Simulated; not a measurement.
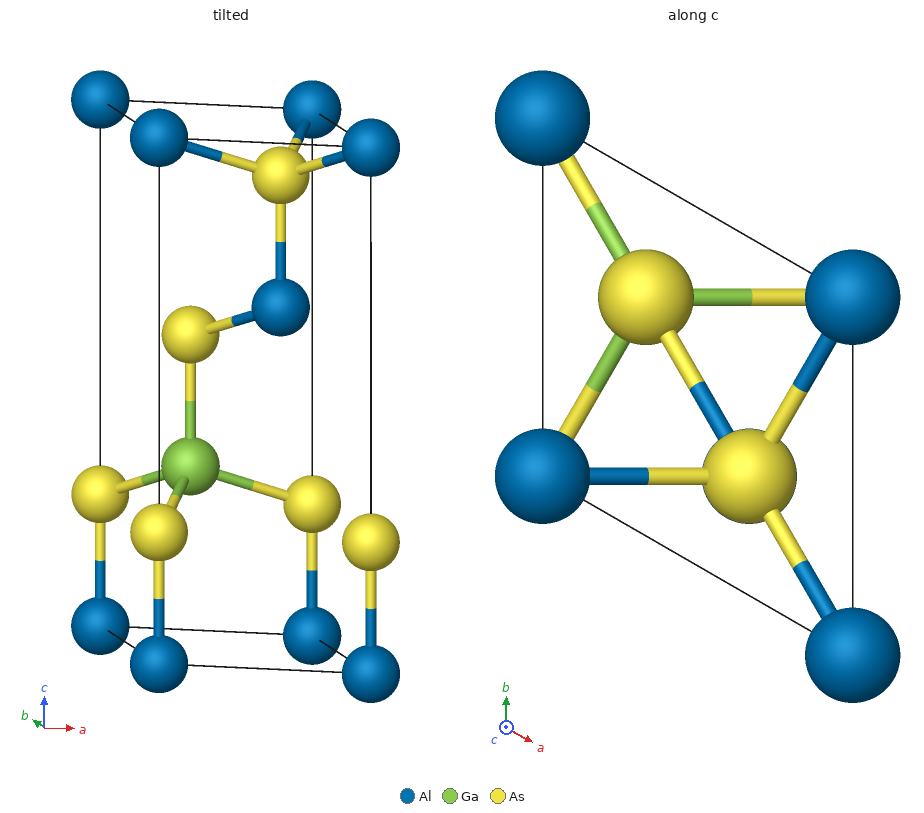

An orthographic ball-and-stick view of the structure, slightly off an axis and along the c axis. Lines trace the edges of the conventional unit cell.

Al$_{2}$GaAs$_{3}$, space group P3m1 (No. 156), a = 4.014 Å, b = 4.014 Å, c = 9.820 Å, α = 90.00°, β = 90.00°, γ = 120.00°. The structure was taken from a structure type filled with these elements by a generator (whether the compound takes this form wasn't checked). Earlier steps of the study, as a rule a relaxation of our own, may have changed the cell and positions, so they can lie some per cent off the listed ones. It was run through an electronic-structure code as a DFT input.

This one geometry was computed with an electronic-structure code (DFT, plane waves, PAW) at five levels of theory: PBE0, HSE06, PBE, r2SCAN and PBE with spin-orbit coupling. It was relaxed beforehand with r2SCAN.

Question: Which level gives the highest pressure at this volume, and what does that say about its equilibrium volume?

Answer: Highest: PBE (2.2 GPa) and PBE with spin-orbit coupling (2.2 GPa), which points to the largest equilibrium volume. Lowest, with the smallest volume: PBE0 (0.2 GPa), HSE06 (0.3 GPa) and r2SCAN (0.0 GPa). Levels within 0.5 GPa of each other can't be told apart.

Question: How does the band gap change with the level of theory?

Answer: PBE with spin-orbit coupling: a gap of 1.03 eV, direct; PBE: a gap of 1.13 eV, direct; r2SCAN: a gap of 1.60 eV, direct; HSE06: a gap of 1.98 eV, direct; PBE0: a gap of 2.60 eV, direct.

Question: Collect the results in a table.

Answer:
| level | cutoff (eV) | k-mesh of the run's cell | gap (eV) | pressure (GPa) |
| --- | --- | --- | --- | --- |
| PBE0 | 420 | 6×6×2 | 2.60 | 0.2 |
| HSE06 | 420 | 6×6×2 | 1.98 | 0.3 |
| PBE | 420 | 12×12×4 | 1.13 | 2.2 |
| r2SCAN | 500 | 12×12×4 | 1.60 | 0.0 |
| PBE with spin-orbit coupling | 420 | 12×12×4 | 1.03 | 2.2 |

Gaps are taken on the k-mesh, the band path or extra points of each run.

Time and hardware: 5 timed runs behind this (inputs of 6 atoms) needed 6.4 to 61 s of wall time each (median 28 s), on 4 threads of Intel Xeon 6975P-C (Granite Rapids). For example: PBE band structure, 6.4 s; r2SCAN single point, 9.3 s; HSE06 single point, 57 s; PBE0 single point, 61 s. Launch command: `dft run input.yaml --threads 4 --pin off --max-ram 6451MiB --backend cpu --events-out ev --progress --plain --runs-dir out`. This isn't a like-for-like benchmark. The hosts were shared, and the program was a development build.
